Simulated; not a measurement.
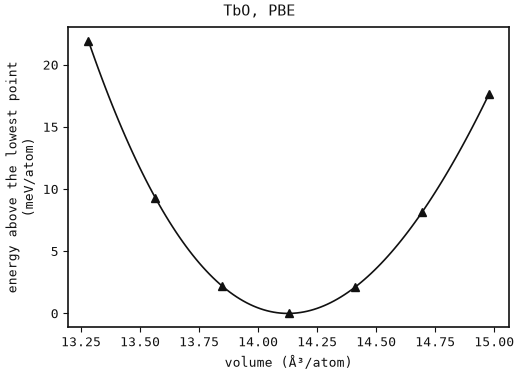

Plotted: energy above the lowest point against volume for TbO, space group Fm-3m (No. 225) (one of a set of cubic test structures, which need not be the stable phase).

Calculation (development build): equation of state of a cubic crystal from periodic Kohn-Sham density functional theory without spin, third-order Birch-Murnaghan fit to the free energies; pressure corrected for the finite basis. Level: PBE.

```json
{"setting": "structure type", "value": "rock salt"}
{"setting": "atoms in cell", "value": "2"}
{"setting": "space group number", "value": "225"}
{"setting": "lattice centring", "value": "face-centred primitive"}
{"setting": "k mesh", "value": "39×39×39"}
{"setting": "occupation method", "value": "Fermi–Dirac"}
{"setting": "occupation width", "value": "0.06123 eV"}
{"setting": "wave cutoff", "value": "420 eV"}
{"setting": "datasets", "value": "soft-1 PAW"}
{"setting": "density tolerance", "value": "1e-07 eV"}
{"setting": "bands", "value": "19"}
{"setting": "density cutoff ratio", "value": "4"}
{"setting": "search for lower states", "value": "default"}
```

From this curve and the settings, what does the calculation give for the pressure at the same points?

The pressure falls from 8.8 GPa at volume 13.28 Å³/atom to −6.3 GPa at 14.98 Å³/atom, and changes sign near 14.13 Å³/atom.

| volume (Å³/atom) | pressure (GPa) |
| --- | --- |
| 13.28 | 8.8 |
| 13.56 | 5.5 |
| 13.85 | 2.6 |
| 14.13 | 0.0 |
| 14.41 | −2.4 |
| 14.69 | −4.4 |
| 14.98 | −6.3 |

Note: cubic model structure, not the ambient form; open f shell treated without spin.
